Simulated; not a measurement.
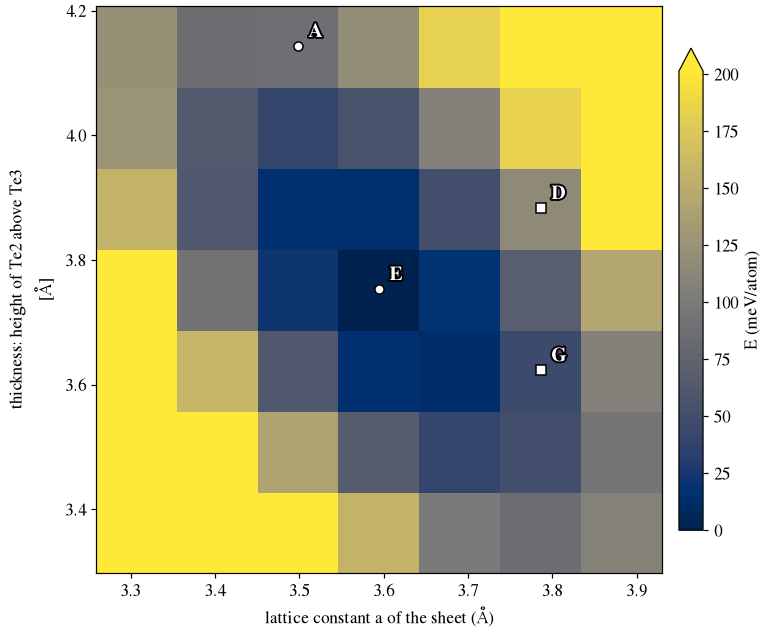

A two-dimensional sheet of NbTe₂ of the 1T type (3 atoms in the cell). The lattice constant and the thickness of a sheet are varied, nothing relaxed. The first coordinate is: lattice constant a of the sheet (both vectors scaled alike); the second: thickness: height of Te2 above Te3, all heights scaled alike. The grid has 7 × 7 points. Points are written as (first, second). All energies are given in meV/atom relative to the lowest grid point. Level of theory: DFT PBE+D3(BJ), scalar-relativistic, plane waves, PAW. Settings: cutoff 420 eV, k-mesh 15×15×1, gaussian smearing 0.1 eV, no spin polarisation.

Drawn: one coloured cell a grid point, one colour for all values above the top of the scale, lettered points.

**Is D the lowest point of the computed grid?**

No. D lies 116 meV/atom above the lowest grid point, which is at (3.594 Å, 3.753 Å).

**What kind of point is each of D, E, G: minimum, saddle, maximum or slope?**

D: on a slope; E: minimum; G: on a slope. (In these two coordinates alone; a stationary point may lie a little off the grid point.)

Timing: the run behind this (3 atoms in its input) took 13 min of wall time on one thread of Arm Neoverse V1. Command: `dft run input.yaml --threads 1 --pin off --max-ram 3072MiB --backend cpu --events-out ev --progress --plain --runs-dir out`. The host was shared, and the program was a development build.
